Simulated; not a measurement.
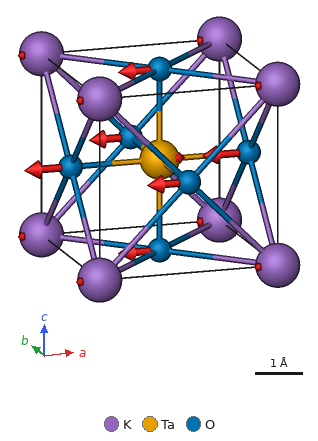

The lowest optical mode of solid KTaO3 (a generated structure), space group Pm-3m (No. 221), at the zone centre. The red arrows give the relative displacements of the atoms. Style: ball-and-stick. Shown: the cell of the calculation, slightly off an axis.

The calculation used an electronic-structure code, DFT PBE, scalar-relativistic, plane waves, PAW.

The input:
```yaml
crystal:
  lattice:
    - [4.0244193478, 0.0, 0.0]
    - [0.0, 4.0244193478, 0.0]
    - [0.0, 0.0, 4.0244193478]
  atoms:
    - { symbol: K, position: [0.0, 0.0, 0.0] }
    - { symbol: Ta, position: [0.5, 0.5, 0.5] }
    - { symbol: O, position: [0.5, 0.0, 0.5] }
    - { symbol: O, position: [0.5, 0.5, 0.0] }
    - { symbol: O, position: [0.0, 0.5, 0.5] }
basis:
  ecutwfc: 420
kpoints:
  mp_grid: { grid: [8, 8, 8] }
hamiltonian:
  xc: pbe
scf:
  occupations: { method: fixed }
output:
  eigenvalues: true
phonons:
  method: dfpt
  dielectric: true
  rigid_motions: translations
  eigenvectors: true
  qmesh: [2, 2, 2]
  temperatures: { t_max: 1000, t_step: 100 }
  qpath:
    path:
      - [[0.0, 0.0, 0.0], [0.0, 0.5, 0.0], [0.5, 0.5, 0.0], [0.0, 0.0, 0.0], [0.5, 0.5, 0.5], [0.0, 0.5, 0.0]]
      - [[0.5, 0.5, 0.5], [0.5, 0.5, 0.0]]
    npoints: 8
```

Run as
```bash
dft run input.yaml --threads 1 --pin off --max-ram 2560MiB --backend cpu --events-out ev --progress --plain --runs-dir out
```

Frequencies are those without the non-analytic (LO–TO) term.

> Is the structure stable against all modes at this point?

No. This is the T₁u mode (triply degenerate; one member of the set is drawn) at 10.1i meV, the lowest optical level, infrared-active by symmetry. All motion is along a; it stretches short O–Ta bonds (2.01 Å); the kinetic energy is shared as O 72 %, Ta 26 %, K 2 %. The frequency is imaginary, so the structure is unstable against this distortion. Freezing in the drawn pattern lowers the space group from Pm-3m to P4mm (No. 99). Its infrared intensity is 170 (D/Å)²/amu for the set.

The PBE phonon run behind this needed 17 min (wall time) on one thread of Intel Xeon at 2.5 GHz (Skylake/Cascade Lake), with a peak memory of 1.3 GiB. The host was shared with other jobs. The program was a development build.
